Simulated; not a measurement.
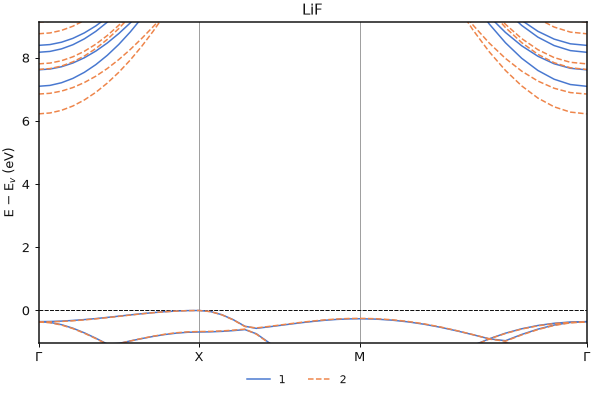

Band structures of LiF (sheet), 2 atoms in the cell, by two methods on the same cell. Each is counted from its own valence-band top.

> Which curve is which? The methods: r2SCAN, PBE.

1 is r2SCAN; 2 is PBE. r2SCAN gives a gap of 7.10 eV along the path and PBE gives a gap of 6.23 eV along the path.

Settings. r2SCAN: DFT r2SCAN, scalar-relativistic, plane waves, PAW, no spin polarisation, 8×8×1 k mesh, 500 eV cutoff. PBE: DFT PBE, scalar-relativistic, plane waves, PAW, no spin polarisation, 8×8×1 k mesh, 420 eV cutoff.

The structure is an invented one, so it need not be a known or stable phase.

Wall times with 2 atoms in the input: PBE single point, 21 s; r2SCAN single point, 28 s. They ran on one thread of Arm Neoverse V2. Each time covers all that its run computed. The hosts were shared, and the program was a development build.
